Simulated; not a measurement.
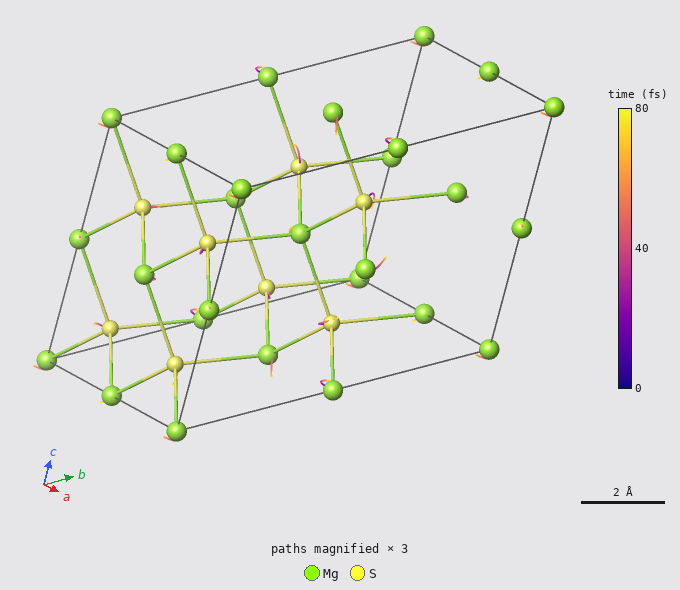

A Born-Oppenheimer molecular dynamics run of a 16-atom cell of MgS (built on the zincblende type), 80 fs long. Lines trace each atom's path, coloured by time; spheres stand at the starting positions. The excursions are magnified 3 times. Seen slightly off an axis in the reduced simulation cell.

All numbers below come from an electronic-structure code, DFT, PBEsol, plane waves, PAW. Run with plane-wave cutoff 420 eV; k-point mesh 2 × 2 × 2; Fermi-Dirac smearing 0.026 eV; constant energy (NVE); velocities drawn for 300 K; time step 2 fs.

Question: What do the traces tell about the motion?

Answer: In the second half of the run the atoms are, in the root-mean-square, this far from where they began (common drift taken out): Mg 0.13 Å, S 0.12 Å. The run lasts only 80 fs, too short to tell vibration from diffusion.

The run took of the order of 9 core-minutes on a shared host.
